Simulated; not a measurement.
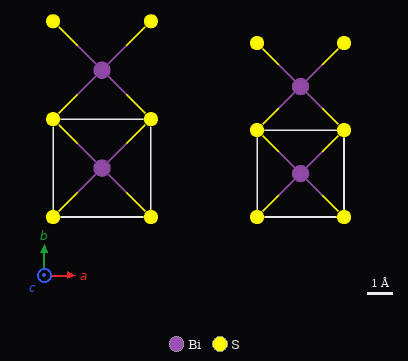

Two geometries of solid BiS (a generated structure, set up in Pm-3m), drawn at one scale. One is the start of a relaxation, the other its converged end. Style: ball-and-stick. Shown: the cell of the calculation, repeated 1 × 2 × 1 with one cell outlined, along the c axis.

Theory: Kohn-Sham DFT of a periodic cell, PBE0, built-in PAW. Set-up: plane-wave cutoff 420 eV; k-point mesh 4 × 4 × 4; occupations fermi-dirac; smearing width 0.05 eV; no spin polarisation; cell and atoms relaxed; force threshold 0.01 eV/Å; at most 40 steps.

Question: Which geometry has the lower energy?

Answer: The right one is the relaxed one. The run lets cell and atoms move. No atom moves by more than 0.005 Å relative to the cell. Cell: a = b = c 4.003 → 3.557 Å (−11.1 %). Volume −29.8 %. Near-neighbour distances that change, for instance: Bi–S 3.467 → 3.081 Å. The space group stays Pm-3m (No. 221). The energy falls by 561 meV per atom in 4 accepted moves (5 points after the start). All forces vanish by symmetry, so only the cell relaxes. The pressure goes from −13.45 to 0.01 GPa. At 1 point the geometry stayed and the basis and grid were re-selected for the new cell (energy shift of 1.0 meV per atom at most each time).

Limits of the set-up: the k-point mesh may be coarse for a cell with partly filled bands.

The PBE0 cell relaxation behind this (2 atoms in its input) took 38 s (wall time) on one NVIDIA H100 GPU, with 2 threads of AMD EPYC 7R13 (Zen 3). The host was shared with other jobs. The program was a development build.
